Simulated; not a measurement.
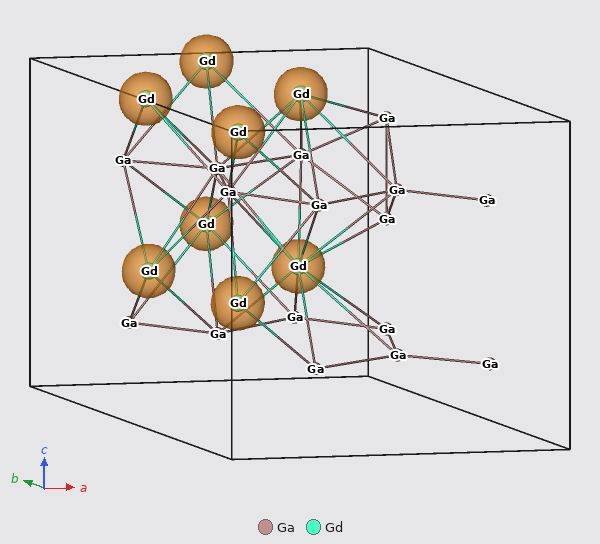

*GdGa2 (cell with a defect). Isosurfaces of the spin density (up minus down) at +1.5 (orange) and −1.5 e/Å³ (purple), seen at an oblique angle. Sticks mark near contacts.*

Built by placing these elements on a known structure type; spin-polarised.

Theory: DFT r2SCAN, scalar-relativistic, plane waves, PAW.

In a PAW calculation such maps are meaningful between the atoms, not at the nuclei.

Question: Which atoms carry the moments, and with what signs?

Answer: The largest spin moments sit on Gd: +7.1 μB (×8) in one cell of 24 atoms, with smaller moments on other sites: Ga (up to −0.05 μB): parallel moments (a ferromagnetic arrangement) in this solution. The cell of the calculation (24 atoms) carries 58.8 μB of net spin moment. Only one sign reaches the isovalue.

Timing: the r2SCAN relaxation behind this (24 atoms in its input) took 21 min of wall time on 8 threads of AMD EPYC 9R45 (Zen 5), with a peak memory of 9.1 GiB. The host was shared, and the program was a development build.
